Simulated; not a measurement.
**Mg$_{5}$CdTe$_{6}$: density, localisation and related maps**

Input

```
crystal:
  lattice:
    - [4.6069277622, 0.0, 0.0]
    - [0.0, 4.6069277622, 0.0]
    - [0.0, 0.0, 19.5165087645]
  atoms:
    - { symbol: Mg, position: [0.0, 0.0, 0.6660124106] }
    - { symbol: Mg, position: [0.5, 0.5, 0.8318046414] }
    - { symbol: Mg, position: [0.5, 0.5, 0.1681953586] }
    - { symbol: Mg, position: [0.0, 0.0, 0.3339875894] }
    - { symbol: Mg, position: [0.5, 0.5, 0.5] }
    - { symbol: Cd, position: [0.0, 0.0, 0.0] }
    - { symbol: Te, position: [0.5, 0.0, 0.749012807] }
    - { symbol: Te, position: [0.0, 0.5, 0.9139209704] }
    - { symbol: Te, position: [0.5, 0.0, 0.0860790296] }
    - { symbol: Te, position: [0.0, 0.5, 0.250987193] }
    - { symbol: Te, position: [0.5, 0.0, 0.4169919868] }
    - { symbol: Te, position: [0.0, 0.5, 0.5830080132] }
basis:
  ecutwfc: 420
kpoints:
  mp_grid: { grid: [6, 6, 2] }
hamiltonian:
  xc: pbe
scf:
  occupations: { method: gaussian, width: 0.02 }
output:
  forces: true
  stress: true
  eigenvalues: true
  write_density: true
  write_potential: true
  elf: true
  volumetric_format: npy
relax:
  adjacent_minimum: "off"
  f_tol: 0.01
  max_steps: 80
  cell: { stress_tol: 0.05 }
```

Run with:

```sh
dft run input.yaml --threads 1 --pin off --max-ram 2560MiB --backend cpu --events-out ev --progress --plain --runs-dir out
```

Below, planes, directions and counts refer to the conventional cell (a = 4.62 Å, b = 4.62 Å, c = 19.55 Å, α = 90.00°, β = 90.00°, γ = 90.00°).

The fields are those of the run's last geometry, not of the input's.

Space group P-4m2; a structure generated by program, which may or may not match a known phase.

All numbers below come from an electronic-structure code, DFT PBE, scalar-relativistic, plane waves, PAW.

In a PAW calculation such maps are meaningful between the atoms, not at the nuclei.

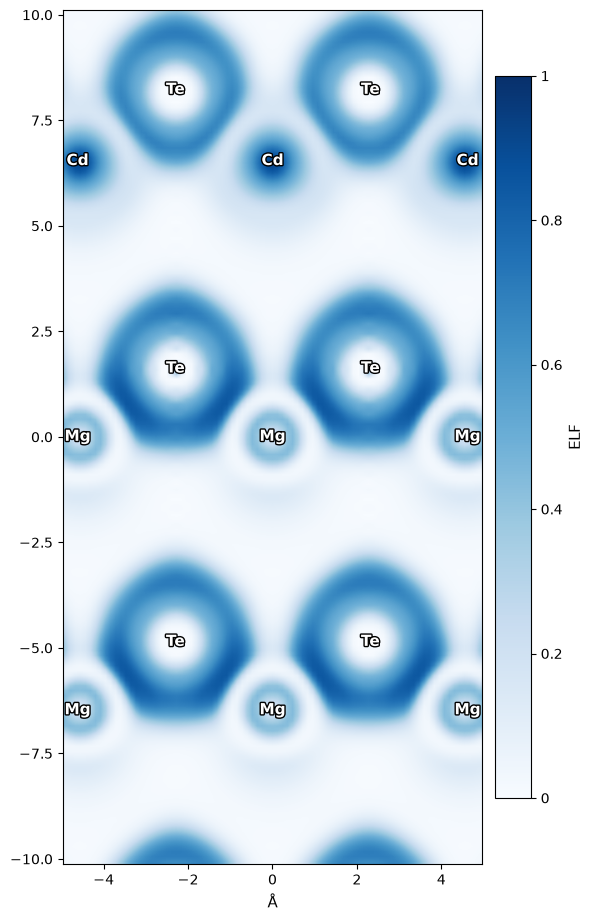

Figure 1. Electron localisation function on the (010) plane of the conventional cell.

**What do the fields say about this system?**

- Atoms in the plane: Mg, Cd and Te.
- Mg–Te (2.82 Å): the ELF peaks at about 0.85 in the valence shell of Te, 1.4 Å from its nucleus, and is about 0.85 at the midpoint.
- Cd–Te (2.86 Å): the ELF is about 0.50 at the midpoint and 0.15 at its lowest between the atoms.
- The features right at Cd lie inside the PAW spheres, where the map follows smoothed inner orbitals and isn't to be read closely.

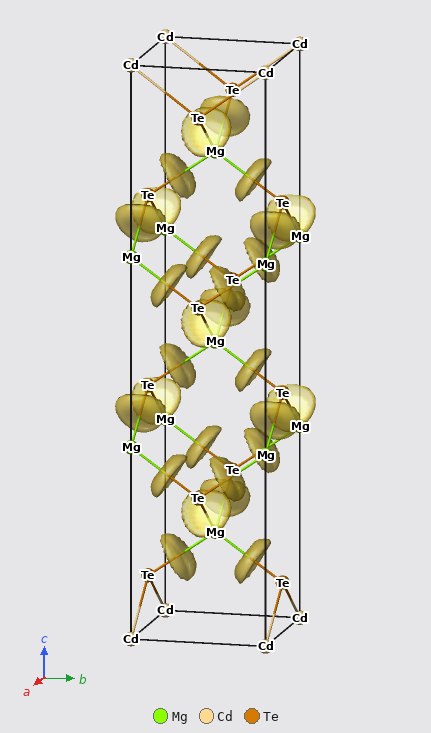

Figure 2. Isosurface of the ELF at 0.75 (yellow), seen slightly off an axis. Only the valence region is drawn (cores and ρ < 0.01 e/Å³ removed). Sticks mark near contacts.

**Where are the electrons localised?**

The ELF exceeds this value in 20 lobes of the valence shell of Te pointing towards Mg (polar bonds), counted in one cell of 12 atoms. Regions shared between cells count once.

**Metal or insulator at this level of theory?**

It is gapped, with a Kohn–Sham gap of 1.9 eV on the k-point mesh (the band edges may lie off the mesh, which would make the gap smaller).

The PBE cell relaxation behind this (12 atoms in its input) took 9.5 min of wall time on one thread of Intel Xeon at 2.5 GHz (Skylake/Cascade Lake), with a peak memory of 0.95 GiB. The host was shared, and the program was a development build.
